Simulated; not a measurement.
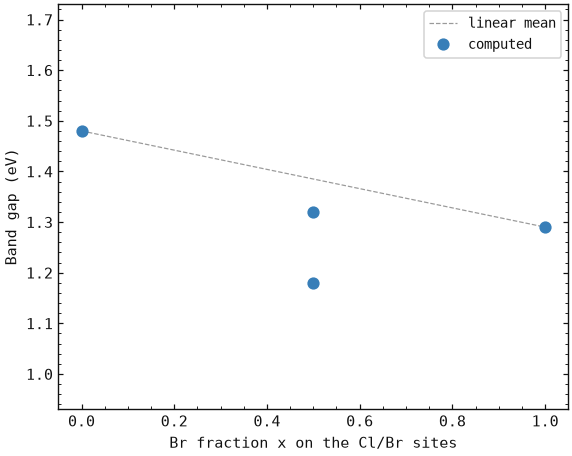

Band gap against composition for ordered alloys between AgCl (x = 0) and AgBr (x = 1) on the rocksalt lattice, each cell relaxed with r2SCAN. Gaps are the smallest over the k points computed, and direct or indirect in the zone of each ordered cell. Method: r2SCAN, built-in PAW set, no spin polarisation, no spin-orbit coupling.

> How large is the bowing?

With b = (linear mean − gap)/[x(1 − x)], the cells give 0.8 eV for Ag₂BrCl ([001] layers) and 0.2 eV for Ag₂BrCl ([111] layers). All lie under the line between the end compounds.

| cell | x | atoms | space group | volume (Å³/atom) | gap (eV) | kind |
| --- | --- | --- | --- | --- | --- | --- |
| AgCl | 0.00 | 2 | Fm-3m | 21.33 | 1.48 | indirect |
| Ag₂BrCl | 0.50 | 4 | P4/mmm ([001] layers) | 22.81 | 1.18 | indirect |
| Ag₂BrCl | 0.50 | 4 | R-3m ([111] layers) | 22.75 | 1.32 | direct |
| AgBr | 1.00 | 2 | Fm-3m | 24.21 | 1.29 | indirect |

The end compounds differ by 4.3 % in lattice parameter (cube root of the volume). Small ordered cells aren't random alloys; their gaps depend on the ordering. The PAW data sets were made with another functional. LDA, GGA and most meta-GGA functionals understate gaps. Ag₂BrCl and AgBr: spin-orbit coupling is left out, which matters for Br. Ag₂BrCl: the cell was built by a generator and needn't be a form met in nature.

Time and hardware: 4 timed runs behind this (r2SCAN single point; inputs of 2 to 4 atoms) took 2.3 to 43 s of wall time each, on 2 threads of Arm Neoverse V1 or Intel Xeon Platinum 8259CL (Skylake/Cascade Lake), where recorded. Some hosts were shared, and the program was a development build.
